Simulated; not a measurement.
System: Ti, space group Pm-3m (No. 221).

The given structure:
```yaml
crystal:
  lattice:
    - [2.63133, 0.00000, 0.00000]
    - [0.00000, 2.63133, 0.00000]
    - [0.00000, 0.00000, 2.63133]
  atoms:
    - { symbol: Ti, position: [0.00000, 0.00000, 0.00000] }
```

Input of one of the runs behind the figure:
```
crystal:
  lattice:
    - [2.5957627921, 0.0, 0.0]
    - [0.0, 2.5957627921, 0.0]
    - [0.0, 0.0, 2.5957627921]
  atoms:
    - { symbol: Ti, position: [0.0, 0.0, 0.0] }
hamiltonian:
  xc: r2scan
  pseudopotentials:
    kind: paw
    paw:
      Ti: "pseudopotentials/Ti.paw"
basis:
  ecutwfc: 500
  fft_grid_basis: typed
kpoints:
  mp_grid: { grid: [13, 13, 13], shift: [0, 0, 0] }
magnetization:
  spin_polarized: false
scf:
  occupations: { method: fermi_dirac, width: 0.1 }
  lower_state_search: "off"
output:
  stress: true
```

Run as:
```bash
dft run input.yaml --threads 1 --pin off --max-ram 3584MiB --backend cpu --events-out ev --progress --plain --runs-dir out
```

Calculation: plane-wave DFT, scalar-relativistic PAW made under PBE with cores redone for the functional, no dispersion; the given relaxed cell is scaled uniformly, energy at zero smearing counts from the unscaled cell, pressure at the given Fermi-Dirac smearing is positive in compression. Level: r2SCAN, no spin polarisation.

wave cutoff 500 eV; smearing width 0.1 eV; k mesh 13×13×13.

V(given) is 18.22 Å³/atom.

Predict the energy change per atom and pressure against V/V(given). The V/V(given) takes the values 0.88, 0.92, 0.96, 1.00, 1.04, 1.08, 1.12.

A third-order Birch–Murnaghan fit gives V0 = 18.10 Å³/atom, B0 = 80.9 GPa and B′ = 3.7. The energy change per atom is 71.83 meV at V/V(given) 0.88 and 61.06 meV at 1.12; the lowest computed point is at V/V(given) 1.00 (0.00 meV). The pressure falls from 12.42 GPa at V/V(given) 0.88 to −7.59 GPa at 1.12, and changes sign near 1.00.

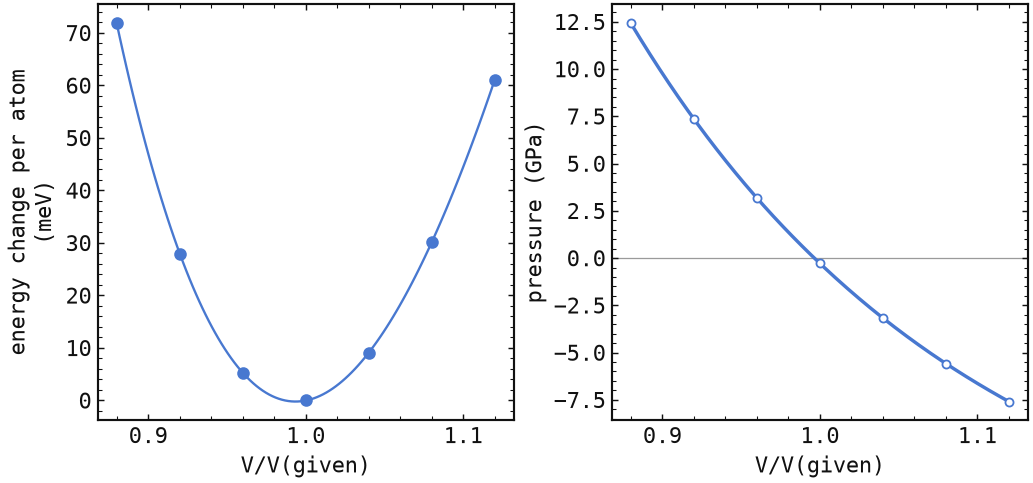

Run times: 7 timed runs behind this (r2SCAN equation of state) took 3 to 5.9 s of wall time each (median 3.9 s), on one thread of Intel Xeon Platinum 8259CL (Skylake/Cascade Lake). The hosts were shared, so the times are rough. The program was a development build.
